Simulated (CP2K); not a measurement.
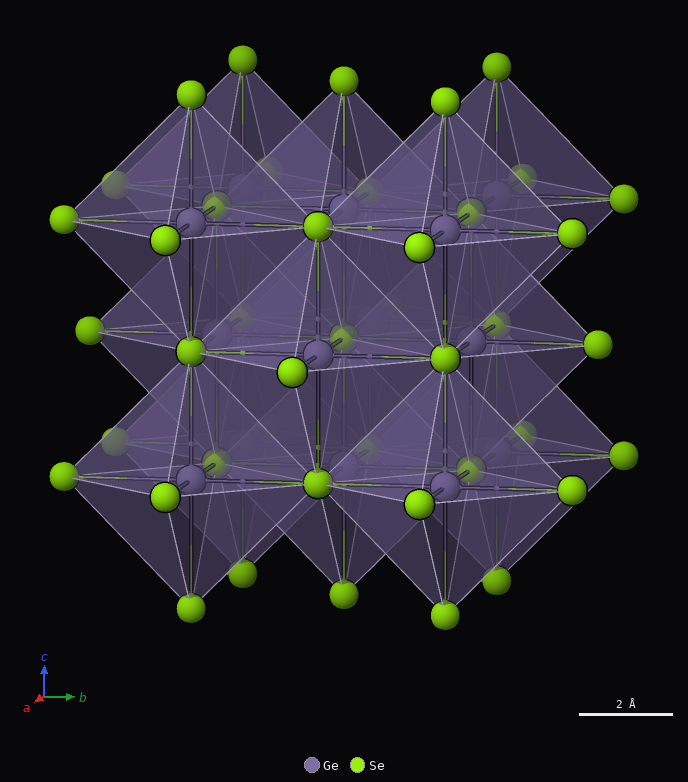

**Figure 1.** The structure as given in the input (polyhedral view of the cell 4 times as large as that of the calculation, set on its symmetry axes, seen slightly off an axis; polyhedra are completed across the faces of the cell). An atom can appear more than once, as a periodic image.

**Single-point calculation of GeSe**

- system: GeSe (Fm-3m, 2 atoms in the cell)
- method: with the settings of its input (CP2K 2026.2)

The structure was built on a prototype by a generator. Some settings of this run were made unusual or wrong on purpose. The geometry comes from this level: r2SCAN.

## Input file
```
&GLOBAL
 PROJECT run
 RUN_TYPE ENERGY_FORCE
 PRINT_LEVEL LOW
&END GLOBAL
&FORCE_EVAL
 METHOD QS
 STRESS_TENSOR ANALYTICAL
 &DFT
  BASIS_SET_FILE_NAME BASIS_MOLOPT
  POTENTIAL_FILE_NAME GTH_POTENTIALS
  &QS
   EXTRAPOLATION USE_GUESS
  &END QS
  &MGRID
   CUTOFF 350
   REL_CUTOFF 50
  &END MGRID
  &XC
   &XC_FUNCTIONAL PBE
   &END XC_FUNCTIONAL
  &END XC
  &KPOINTS
   SCHEME MONKHORST-PACK 5 5 5
   SYMMETRY F
   FULL_GRID F
  &END KPOINTS
  &SCF
   ADDED_MOS 8
   EPS_SCF 1e-6
   MAX_SCF 80
   &DIAGONALIZATION
   &END DIAGONALIZATION
   &MIXING
    METHOD BROYDEN_MIXING
    ALPHA 0.3
   &END MIXING
   &SMEAR
    METHOD FERMI_DIRAC
    ELECTRONIC_TEMPERATURE [K] 20000
   &END SMEAR
   &PRINT
    &ITERATION_INFO
    &END ITERATION_INFO
   &END PRINT
  &END SCF
  &PRINT
   &BAND_STRUCTURE
    FILE_NAME bands.bs
    ADDED_MOS 6
    &KPOINT_SET
     UNITS B_VECTOR
     SPECIAL_POINT 0.00000000 0.00000000 0.00000000
     NPOINTS 0
    &END KPOINT_SET
    &KPOINT_SET
     UNITS B_VECTOR
     SPECIAL_POINT 0.50000000 0.00000000 0.50000000
     NPOINTS 0
    &END KPOINT_SET
    &KPOINT_SET
     UNITS B_VECTOR
     SPECIAL_POINT 0.62500000 0.25000000 0.62500000
     NPOINTS 0
    &END KPOINT_SET
    &KPOINT_SET
     UNITS B_VECTOR
     SPECIAL_POINT 0.37500000 0.37500000 0.75000000
     NPOINTS 0
    &END KPOINT_SET
    &KPOINT_SET
     UNITS B_VECTOR
     SPECIAL_POINT 0.50000000 0.50000000 0.50000000
     NPOINTS 0
    &END KPOINT_SET
    &KPOINT_SET
     UNITS B_VECTOR
     SPECIAL_POINT 0.50000000 0.25000000 0.75000000
     NPOINTS 0
    &END KPOINT_SET
    &KPOINT_SET
     UNITS B_VECTOR
     SPECIAL_POINT -0.01822900 -0.01098600 0.49072300
     NPOINTS 0
    &END KPOINT_SET
   &END BAND_STRUCTURE
  &END PRINT
 &END DFT
 &SUBSYS
  &CELL
   A 3.97519955 0.00000000 0.00000000
   B 1.98759978 3.44262380 0.00000000
   C 1.98759978 1.14754127 3.24573684
  &END CELL
  &COORD
   SCALED
   Ge 0.00000000 -0.00000000 -0.00000000
   Se 0.50000000 0.50000000 0.50000000
  &END COORD
  &KIND Ge
   BASIS_SET SZV-MOLOPT-SR-GTH
   POTENTIAL GTH-PBE
  &END KIND
  &KIND Se
   BASIS_SET SZV-MOLOPT-SR-GTH
   POTENTIAL GTH-PBE
  &END KIND
 &END SUBSYS
 &PRINT
  &STRESS_TENSOR
  &END STRESS_TENSOR
  &FORCES
  &END FORCES
 &END PRINT
&END FORCE_EVAL
```

Command:
```bash
cp2k.psmp -i run.inp
```

## The program's output
```
xvpwmx

 CP2K| version string:                                       CP2K version 2026.2
 CP2K|            -lib tblite libvori libbqb
 CP2K| Input file name                                                   run.inp

 GLOBAL| Force Environment number                                              1
 GLOBAL| Cholesky decomposition library                                ScaLAPACK
 GLOBAL| Direct generalized diagonalization requested                          F
 GLOBAL| Matrix multiplication library                                 ScaLAPACK

 GENERATE|  Preliminary Number of Bonds generated:                             0
 GENERATE|  Achieved consistency in connectivity generation.

 *******************************************************************************
 *******************************************************************************
 **                                                                           **
 **     #####                         ##              ##                      **
 **    ##   ##            ##          ##              ##                      **
 **   ##     ##                       ##            ######                    **
 **   ##     ##  ##   ##  ##   #####  ##  ##   ####   ##    #####    #####    **
 **   ##     ##  ##   ##  ##  ##      ## ##   ##      ##   ##   ##  ##   ##   **
 **   ##  ## ##  ##   ##  ##  ##      ####     ###    ##   ######   ######    **
 **    ##  ###   ##   ##  ##  ##      ## ##      ##   ##   ##       ##        **
 **     #######   #####   ##   #####  ##  ##  ####    ##    #####   ##        **
 **           ##                                                    ##        **
 **                                                                           **
 **                                                ... make the atoms dance   **
 **                                                                           **
 **                      J. Chem. Phys. 152, 194103 (2020)                    **
 **                                                                           **
 *******************************************************************************

 *** available. The full set of unoccupied MOs will be used. Use           ***
 *** 'ADDED_MOS -1' to always use all available MOs and to get rid of this ***
 *** warning.                                                              ***

 TOTAL NUMBERS AND MAXIMUM NUMBERS

  Total number of            - Atomic kinds:                                   2
                             - Atoms:                                          2
                             - Shell sets:                                     2
                             - Shells:                                         4
                             - Primitive Cartesian functions:                  8
                             - Cartesian basis functions:                      8
                             - Spherical basis functions:                      8

  Maximum angular momentum of the orbital basis functions:                     1

 SCF PARAMETERS         Density guess:                                    ATOMIC
                        --------------------------------------------------------
                        max_scf:                                              80
                        max_scf_history:                                       0
                        max_diis:                                              4
                        --------------------------------------------------------
                        eps_scf:                                        1.00E-06
                        eps_scf_history:                                0.00E+00
                        eps_diis:                                       1.00E-01
                        eps_eigval:                                     1.00E-05
                        --------------------------------------------------------
                        level_shift [a.u.]:                             0.000000
                        added MOs                                         3    0
                        --------------------------------------------------------
                        Mixing method:                            BROYDEN_MIXING
                                                charge density mixing in g-space
                        --------------------------------------------------------
                        Smear method:                                FERMI_DIRAC
                        Electronic temperature [K]:                      20000.0
                        Electronic temperature [a.u.]:                  6.33E-02
                        Accuracy threshold:                             1.00E-10
                        --------------------------------------------------------
                        No outer SCF

 Extrapolation method: initial_guess

 Number of electrons:                                                         10
 Number of occupied orbitals:                                                  5
 Number of molecular orbitals:                                                 8

 Number of orbital functions:                                                  8
 Number of independent orbital functions:                                      8

 SCF WAVEFUNCTION OPTIMIZATION

  ------------------------------------------------------------------------------
     1 NoMix/Diag. 0.30E+00    0.1     0.26217329       -13.1688927834 -1.32E+01
     2 Broy./Diag. 0.30E+00    0.1     0.07883350       -13.2875875437 -1.19E-01
     3 Broy./Diag. 0.30E+00    0.1     0.07813382       -13.3849663999 -9.74E-02
     4 Broy./Diag. 0.30E+00    0.1     0.00582966       -13.4338807860 -4.89E-02
     5 Broy./Diag. 0.30E+00    0.1     0.00307636       -13.4203249879  1.36E-02
     6 Broy./Diag. 0.30E+00    0.1     0.00033668       -13.4221964090 -1.87E-03
     7 Broy./Diag. 0.30E+00    0.1     0.00004284       -13.4215086192  6.88E-04
     8 Broy./Diag. 0.30E+00    0.1     0.00000596       -13.4215045841  4.04E-06
     9 Broy./Diag. 0.30E+00    0.1     0.00000026       -13.4215044117  1.72E-07

  *** SCF run converged in     9 steps ***

  Electronic density on regular grids:         -9.9999999988        0.0000000012
  Core density on regular grids:                9.9999999975       -0.0000000025
  Total charge density on r-space grids:       -0.0000000013
  Total charge density g-space grids:          -0.0000000013

  Overlap energy of the core charge distribution:               0.00000000002329
  Self energy of the core charge distribution:                -28.27093773768714
  Core Hamiltonian energy:                                      7.11076971559180
  Hartree energy:                                              11.31291810008539
  Exchange-correlation energy:                                 -3.29689788302140
  Electronic entropic energy:                                  -0.27735660543533
  Fermi energy:                                                 0.24543534576602

  Total energy:                                               -13.42150441172877
  Total energy (extrapolated to T->0):                        -13.28282610901111

 KPOINTS| Band Structure Calculation
 KPOINTS| Number of k-point sets                                               7
 KPOINTS| Number of added MOs/bands                                            6
 KPOINTS| Number of k-points in set    1                                       1
 KPOINTS| In units of b-vector [2pi/Bohr]
 KPOINTS| Special point     1 not specifi     0.000000     0.000000     0.000000
 KPOINTS| Time for k-point line                                            0.001
 KPOINTS| Number of k-points in set    2                                       1
 KPOINTS| In units of b-vector [2pi/Bohr]
 KPOINTS| Special point     1 not specifi     0.500000     0.000000     0.500000
 KPOINTS| Time for k-point line                                            0.001
 KPOINTS| Number of k-points in set    3                                       1
 KPOINTS| In units of b-vector [2pi/Bohr]
 KPOINTS| Special point     1 not specifi     0.625000     0.250000     0.625000
 KPOINTS| Time for k-point line                                            0.001
 KPOINTS| Number of k-points in set    4                                       1
 KPOINTS| In units of b-vector [2pi/Bohr]
 KPOINTS| Special point     1 not specifi     0.375000     0.375000     0.750000
 KPOINTS| Time for k-point line                                            0.001
 KPOINTS| Number of k-points in set    5                                       1
 KPOINTS| In units of b-vector [2pi/Bohr]
 KPOINTS| Special point     1 not specifi     0.500000     0.500000     0.500000
 KPOINTS| Time for k-point line                                            0.001
 KPOINTS| Number of k-points in set    6                                       1
 KPOINTS| In units of b-vector [2pi/Bohr]
 KPOINTS| Special point     1 not specifi     0.500000     0.250000     0.750000
 KPOINTS| Time for k-point line                                            0.001
 KPOINTS| Number of k-points in set    7                                       1
 KPOINTS| In units of b-vector [2pi/Bohr]
 KPOINTS| Special point     1 not specifi    -0.018229    -0.010986     0.490723
 KPOINTS| Time for k-point line                                            0.001

 ENERGY| Total FORCE_EVAL ( QS ) energy [hartree]            -13.421504820260422

 FORCES| Atomic forces [hartree/bohr]
 FORCES|   Atom     x               y               z               |f|
 FORCES|      1  1.71507791E-15  1.11441414E-16  4.91607551E-16   1.78762116E-15
 FORCES|      2  3.19719546E-15 -6.79715994E-15  6.55314574E-15   9.96830784E-15
 FORCES| Sum     4.91227337E-15 -6.68571852E-15  7.04475329E-15
 FORCES| Total atomic force                                       1.08838325E-14

 STRESS| Analytical stress tensor [bar]
 STRESS|                        x                   y                   z
 STRESS|      x        2.06329905502E+05  -1.70668234592E-01  -1.20680661563E-01
 STRESS|      y       -1.70668234592E-01   2.06330000896E+05   1.69218290306E-01
 STRESS|      z       -1.20680661563E-01   1.69218290306E-01   2.06330435102E+05
 STRESS| 1/3 Trace                                             2.06330113833E+05
 STRESS| Determinant                                           8.78390951448E+15

 STRESS| Eigenvectors and eigenvalues of the analytical stress tensor [bar]
 STRESS|                        1                   2                   3
 STRESS| Eigenvalues   2.06329775921E+05   2.06330025161E+05   2.06330540419E+05
 STRESS|      x           0.792475000658     -0.548114767688     -0.267494999531
 STRESS|      y           0.609796774510      0.703824490942      0.364388501119
 STRESS|      z          -0.011457186764     -0.451886365576      0.892001931320
```

## File bands.bs
```
# Set 1: 1 special points, 1 k-points, 8 bands
#  Special point 1          0.00000000     0.00000000     0.00000000  not specified
#  Point 1      Spin 1:     0.00000000     0.00000000     0.00000000       1.00000000
#   Band    Energy [eV]     Occupation
       1    -9.06564437     2.00000000
       2     0.85870541     2.00000000
       3     3.48658472     2.00000000
       4     3.48658747     2.00000000
       5     3.48659049     2.00000000
       6    10.73587216     0.00000000
       7    10.73587737     0.00000000
       8    10.73588190     0.00000000
# Set 2: 1 special points, 1 k-points, 8 bands
#  Special point 1          0.50000000     0.00000000     0.50000000  not specified
#  Point 1      Spin 1:     0.50000000     0.00000000     0.50000000       1.00000000
#   Band    Energy [eV]     Occupation
       1    -7.28982679     2.00000000
       2    -0.77904350     2.00000000
       3    -0.63713918     2.00000000
       4     1.63690623     2.00000000
       5     1.63690792     2.00000000
       6    12.14364894     0.00000000
       7    12.14365064     0.00000000
       8    13.50808257     0.00000000
# Set 3: 1 special points, 1 k-points, 8 bands
#  Special point 1          0.62500000     0.25000000     0.62500000  not specified
#  Point 1      Spin 1:     0.62500000     0.25000000     0.62500000       1.00000000
#   Band    Energy [eV]     Occupation
       1    -7.26888739     2.00000000
       2    -2.18579310     2.00000000
       3    -0.12167376     2.00000000
       4     2.23024936     2.00000000
       5     3.31018024     2.00000000
       6    10.59313296     0.00000000
       7    10.77013887     0.00000000
       8    13.03902821     0.00000000
# Set 4: 1 special points, 1 k-points, 8 bands
#  Special point 1          0.37500000     0.37500000     0.75000000  not specified
#  Point 1      Spin 1:     0.37500000     0.37500000     0.75000000       1.00000000
#   Band    Energy [eV]     Occupation
       1    -7.26888743     2.00000000
       2    -2.18579330     2.00000000
       3    -0.12167406     2.00000000
       4     2.23024427     2.00000000
       5     3.31018295     2.00000000
       6    10.59312997     0.00000000
       7    10.77013674     0.00000000
       8    13.03902829     0.00000000
# Set 5: 1 special points, 1 k-points, 8 bands
#  Special point 1          0.50000000     0.50000000     0.50000000  not specified
#  Point 1      Spin 1:     0.50000000     0.50000000     0.50000000       1.00000000
#   Band    Energy [eV]     Occupation
       1    -7.65726360     2.00000000
       2    -3.47417215     2.00000000
       3     3.82482673     2.00000000
       4     3.82483375     2.00000000
       5     6.83604056     2.00000000
       6     7.56778557     0.00000000
       7     7.93206749     0.00000000
       8     7.93206820     0.00000000
# Set 6: 1 special points, 1 k-points, 8 bands
#  Special point 1          0.50000000     0.25000000     0.75000000  not specified
#  Point 1      Spin 1:     0.50000000     0.25000000     0.75000000       1.00000000
#   Band    Energy [eV]     Occupation
       1    -7.21559930     2.00000000
       2    -2.05594062     2.00000000
       3     0.33303624     2.00000000
       4     0.33303776     2.00000000
       5     5.28859295     2.00000000
       6     8.18482055     0.00000000
       7    12.75942404     0.00000000
       8    12.75943052     0.00000000
# Set 7: 1 special points, 1 k-points, 8 bands
#  Special point 1         -0.01822900    -0.01098600     0.49072300  not specified
#  Point 1      Spin 1:    -0.01822900    -0.01098600     0.49072300       1.00000000
#   Band    Energy [eV]     Occupation
       1    -7.65597427     2.00000000
       2    -3.47131901     2.00000000
       3     3.79988956     2.00000000
       4     3.81750390     2.00000000
       5     6.77770162     2.00000000
       6     7.58846723     0.00000000
       7     7.94248988     0.00000000
       8     7.99929346     0.00000000
```

## What the run reported

```tsv
quantity	value
outcome	converged
space group (tolerance 0.01 Å)	Fm-3m (225)
electrons treated	10
free energy	−365.2177 eV
band gap	0.73 eV
pressure	20.63 GPa
largest force (length of the vector)	under 0.001 eV/Å
hardware	2 threads of Arm Neoverse V2, 24 GiB of memory available, shared host
wall time	1.6 s (CPU time 2.7 s)
peak memory	0.19 GiB
```

## Diagnosis

Some settings of this run were drawn to be unusual or wrong. It converged; results that depend on the unusual settings are not reference values.
